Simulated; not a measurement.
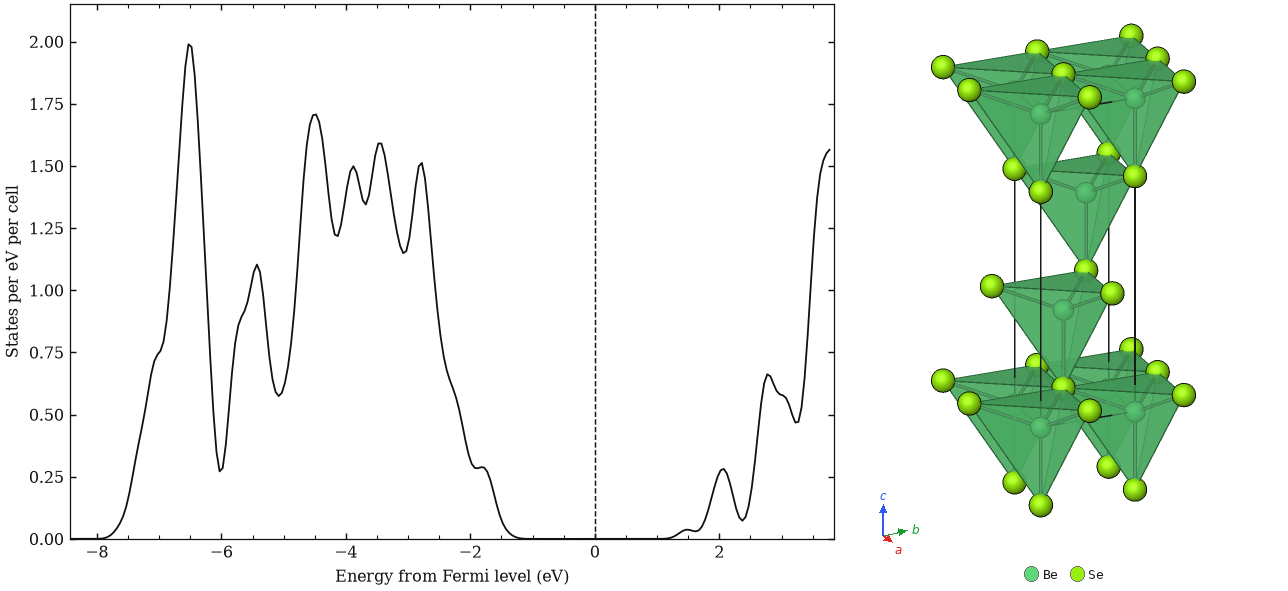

Write a caption that states what the plot shows.

Density of states of BeSe, space group R3m (No. 160), 2 atoms in the cell, zincblende type, epitaxial (111) strain −2.0%, beside the structure. Method: DFT, r2SCAN, plane waves, PAW, no spin polarisation, 8×8×8 k mesh, 500 eV cutoff. Energies are counted from the Fermi level, put mid-gap where there is a gap. The curve is built from the levels of the k mesh with Gaussians 0.3 eV wide, which also blur the band edges.

There is a gap; over the k points computed it is 2.96 eV (indirect; the smallest direct gap is 4.94 eV). The upper group of valence states starts about 6.1 eV under the valence-band top (which lies at −1.5 eV on this axis), with a gap beneath it; it holds about 6 electrons a cell.

Timing: the r2SCAN single point behind this (2 atoms in its input) needed 3 s (wall time) on 2 threads of AMD EPYC 7R13 (Zen 3), with a peak memory of 0.64 GiB. The host was shared, so the time is rough. The program was a development build.
